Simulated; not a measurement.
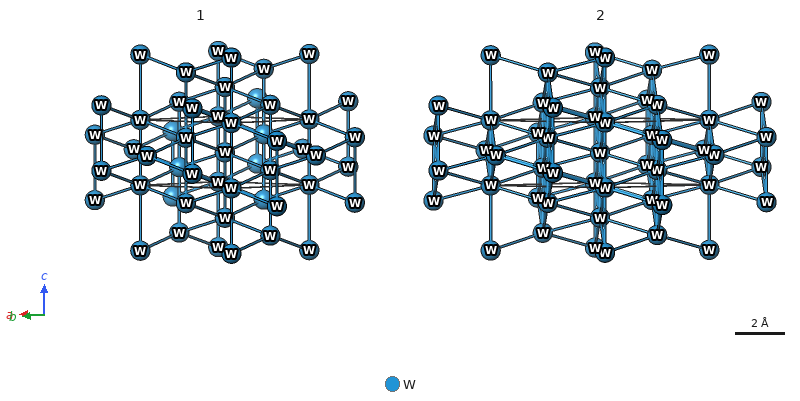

Two geometries of a crystal of W (a generated structure, set up in I4_1/amd), drawn at one scale. One is the start of a relaxation, the other its converged end. The picture is a ball-and-stick view of the conventional cell (2 times the calculation's cell), seen from a free direction. Lengths and directions refer to the drawn axes.

All numbers below come from an electronic-structure code, DFT, PBE, plane waves (420 eV) with PAW, scalar-relativistic. Set-up: plane-wave cutoff 420 eV; k-point mesh 13 × 13 × 9; occupations fermi dirac; smearing width 0.1 eV; no spin polarisation; cell and atoms relaxed; force threshold 0.01 eV/Å; at most 60 steps.

Which one is relaxed?

Answer. Structure 2 is the relaxed one. Phase: beta-Sn type. After 13 accepted moves (15 points after the start) the energy has fallen by 886 meV per atom. The largest force component goes from 0.00036 to 0.00038 eV/Å. Pressure: 15.00 GPa at the start and 0.00 GPa at the end. The SCF was repeated twice at an unchanged geometry on a basis and grid sized afresh for the cell, which shifted the energy by 25.6 meV per atom at most. No atom moves by more than 0.005 Å relative to the cell. Cell: a = b 4.958 → 5.277 Å (+6.4 %), c 2.707 → 2.694 Å (−0.5 %), γ 90.0° → 61.4°. Volume −1.0 %. Some distances before and after: W–W 3.758 → 3.014 Å, W–W 2.570 → 2.723 Å, W–W 3.205 → 3.324 Å, W–W 2.707 → 2.694 Å. New near contacts form: W–W (3.76 → 3.01 Å). Among the angles between lasting bonds that change: W–W–W 94.0° → 67.2°, W–W–W 94.0° → 120.7°. The space group (tolerance 0.01 Å) goes from I4_1/amd (No. 141) to Fddd (No. 70).

Cost: the PBE relaxation behind this (2 atoms in its input) needed 5.7 min of wall time on one thread of Intel Xeon Platinum 8259CL (Skylake/Cascade Lake). Command: `dft run input.yaml --threads 1 --pin off --max-ram 3584MiB --backend cpu --events-out ev --progress --plain --runs-dir out`. The host was shared with other jobs. The program was a development build.
